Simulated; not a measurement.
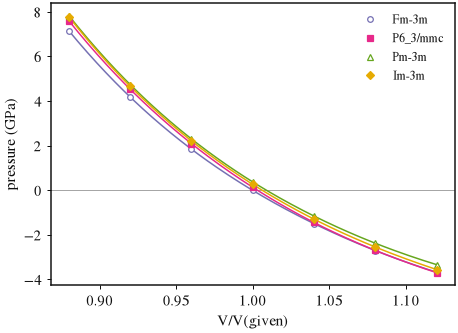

Plotted: pressure against V/V(given), with one curve for each structure, for Sn.

Calculation: plane-wave DFT, scalar-relativistic PAW made under PBE with cores redone for the functional, no dispersion; the given relaxed cell is scaled uniformly, energy at zero smearing counts from the unscaled cell, pressure at the given Fermi-Dirac smearing is positive in compression. Level: RPBE, no spin polarisation.

- wave cutoff: 420 eV
- smearing width: 0.1 eV

Settings that differ: Fm-3m: k mesh 13×13×13; P6_3/mmc: k mesh 12×12×6; Pm-3m: k mesh 11×11×11; Im-3m: k mesh 13×13×13; V(given) differs: Fm-3m 28.90 Å³/atom, P6_3/mmc 28.56 Å³/atom, Pm-3m 30.21 Å³/atom, Im-3m 28.41 Å³/atom.

Give the values behind the plot as a table.

Fm-3m:
```json
{"V/V(given)": "0.88", "pressure (GPa)": "7.15"}
{"V/V(given)": "0.92", "pressure (GPa)": "4.18"}
{"V/V(given)": "0.96", "pressure (GPa)": "1.84"}
{"V/V(given)": "1.00", "pressure (GPa)": "-0.01"}
{"V/V(given)": "1.04", "pressure (GPa)": "-1.50"}
{"V/V(given)": "1.08", "pressure (GPa)": "-2.71"}
{"V/V(given)": "1.12", "pressure (GPa)": "-3.68"}
```

P6_3/mmc:
```json
{"V/V(given)": "0.88", "pressure (GPa)": "7.60"}
{"V/V(given)": "0.92", "pressure (GPa)": "4.53"}
{"V/V(given)": "0.96", "pressure (GPa)": "2.09"}
{"V/V(given)": "1.00", "pressure (GPa)": "0.13"}
{"V/V(given)": "1.04", "pressure (GPa)": "-1.45"}
{"V/V(given)": "1.08", "pressure (GPa)": "-2.70"}
{"V/V(given)": "1.12", "pressure (GPa)": "-3.70"}
```

Pm-3m:
```json
{"V/V(given)": "0.88", "pressure (GPa)": "7.83"}
{"V/V(given)": "0.92", "pressure (GPa)": "4.74"}
{"V/V(given)": "0.96", "pressure (GPa)": "2.30"}
{"V/V(given)": "1.00", "pressure (GPa)": "0.37"}
{"V/V(given)": "1.04", "pressure (GPa)": "-1.16"}
{"V/V(given)": "1.08", "pressure (GPa)": "-2.38"}
{"V/V(given)": "1.12", "pressure (GPa)": "-3.34"}
```

Im-3m:
```json
{"V/V(given)": "0.88", "pressure (GPa)": "7.78"}
{"V/V(given)": "0.92", "pressure (GPa)": "4.66"}
{"V/V(given)": "0.96", "pressure (GPa)": "2.21"}
{"V/V(given)": "1.00", "pressure (GPa)": "0.26"}
{"V/V(given)": "1.04", "pressure (GPa)": "-1.30"}
{"V/V(given)": "1.08", "pressure (GPa)": "-2.55"}
{"V/V(given)": "1.12", "pressure (GPa)": "-3.56"}
```

Time and hardware: 28 timed runs behind this (RPBE equation of state) took 0.6 to 2.4 s of wall time each (median 1.1 s), on 2 threads of various AMD EPYC, Arm Neoverse and Intel Xeon processors. The hosts were shared, so the times are rough. The program was a development build.
